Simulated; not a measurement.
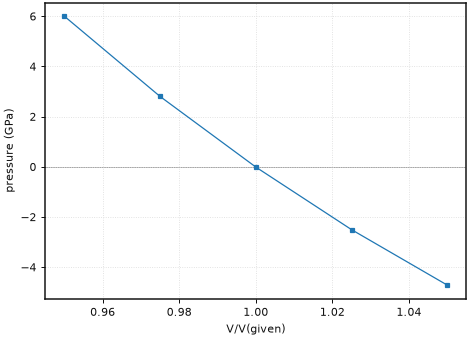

**Figure.** Pressure against V/V(given) for Mo, space group Fd-3m (No. 227).

V(given) is 23.00 Å³/atom.

The pressure falls from 6.0 GPa at V/V(given) 0.950 to −4.7 GPa at 1.050, and changes sign near 1.000. The volume at zero pressure from a fit of the pressures is 23 Å³/atom. The bulk modulus from that fit is 107 GPa.

Method: periodic Kohn-Sham DFT of a crystal at fixed atoms, scaled to the stated factor times the given cell; pressure positive in compression. Level: PBE.

method frozen-core PAW; relativity scalar; k mesh 11×11×11; occupations Fermi–Dirac; smearing width 0.05 eV; wave cutoff 420 eV; PAW set soft_2.

Cell as given: a = 4.022 Å, b = 4.022 Å, c = 4.022 Å, α = 60.00°, β = 60.00°, γ = 60.00°; 2 atoms.

Run times: 5 timed runs behind this (inputs of 2 atoms) took 2.4 to 23 s of wall time each (median 2.5 s), on one thread (processor not recorded). The program was a development build.
